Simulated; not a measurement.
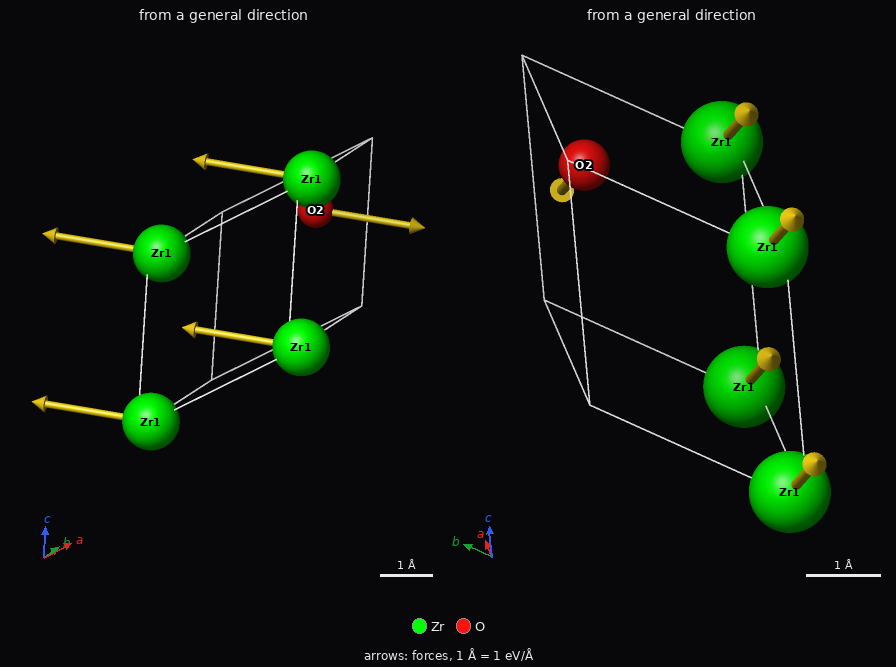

Crystal structure, spheres-only style, seen from two general directions. The cell (the run's own, in a reduced setting) is drawn as a box. The arrows are the computed forces on the atoms.

System: ZrO. Method: DFT, PAW plane waves, PBE; E_cut = 420 eV, k-points about 0.34 Å⁻¹ apart, Gaussian smearing of 0.09 eV, no spin polarisation.

Is this an equilibrium geometry?

Answer. No. The atoms still feel forces of up to about 1.9 eV/Å, far above a usual threshold of 0.01 to 0.03 eV/Å.

Where is the maximum force, and how large is it?

Answer. Zr1 and O2, about 1.9 eV/Å.

Shown is a generated cell, made by substituting some atoms of a known structure, with the atoms shaken, as it stood before any relaxation. It was run through an electronic-structure code as a DFT input.

Cost: the run behind this (2 atoms in its input) took 22 s of wall time on 2 threads (processor not recorded). The program was a development build.
